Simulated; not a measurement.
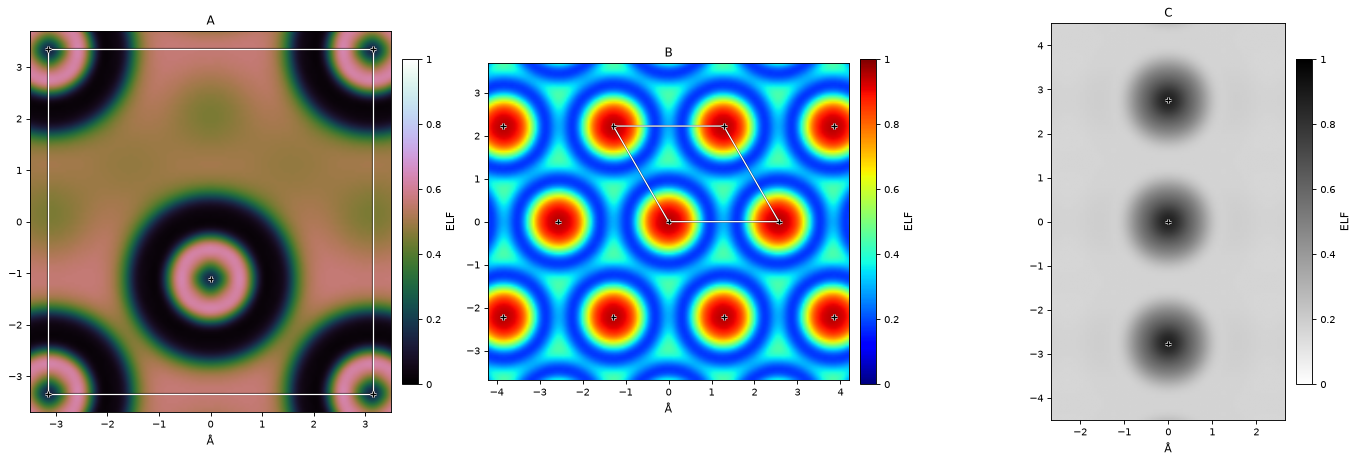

The electron localisation function of 3 systems, each on a plane through atoms (crosses mark nuclei in the plane).

The calculation used DFT, PBEsol, plane waves (420 eV) with PAW, scalar-relativistic.

System 1: Ag, the (100) plane of the conventional cell. Space group P6/mmm; set up as Ag, omega (AlB2-type); a generated structure, not necessarily the stable one; a base cell at its own volume; computed without spin polarisation.

```cif
data_structure
_symmetry_space_group_name_H-M 'P 1'
_symmetry_Int_Tables_number 1
_cell_length_a 4.6164
_cell_length_b 4.6164
_cell_length_c 2.7660
_cell_angle_alpha 90.000
_cell_angle_beta 90.000
_cell_angle_gamma 120.000
_cell_volume 51.05
loop_
_atom_site_label
_atom_site_type_symbol
_atom_site_fract_x
_atom_site_fract_y
_atom_site_fract_z
_atom_site_occupancy
Ag1 Ag 0.00000 0.00000 0.00000 1
Ag2 Ag 0.33333 0.66667 0.50000 1
Ag3 Ag 0.66667 0.33333 0.50000 1
```

System 2: Cr, the (001) plane of the conventional cell. Space group P6₃/mmc; set up as Cr, dhcp; a generated structure, not necessarily the stable one; changed on purpose from its base cell (volume × 1.12); computed pressure about −23 GPa in this cell; computed without spin polarisation.

System 3: Na, the (110) plane of the conventional cell. Space group P6₃/mmc; set up as Na, hcp; a generated structure, not necessarily the stable one; changed on purpose from its base cell (volume × 1.12).

> Which map belongs to which system?

Panel A is system 3, Na: the plane holds Na. Na–Na (3.86 Å): the ELF is about 0.45 at the midpoint. Panel B is system 2, Cr: the plane holds Cr. Cr–Cr (2.57 Å): the ELF is about 0.30 at the midpoint: no localised pair shows between them. Panel C is system 1, Ag: the plane holds Ag. Ag–Ag (2.77 Å): the ELF is about 0.15 at the midpoint: no shared electron pair shows on this line.

Time and hardware: 3 timed runs behind this (PBEsol equation of state; inputs of 2 to 4 atoms) took 1.5 to 3.6 s of wall time each, on 2 threads of Intel Xeon Platinum 8375C (Ice Lake) or Intel Xeon Platinum 8488C (Sapphire Rapids). Launch command: `dft run input.yaml --threads 2 --pin off --max-ram 5120MiB --backend cpu --events-out ev --progress --plain --runs-dir out`. The hosts were shared, so the times are rough. The program was a development build.
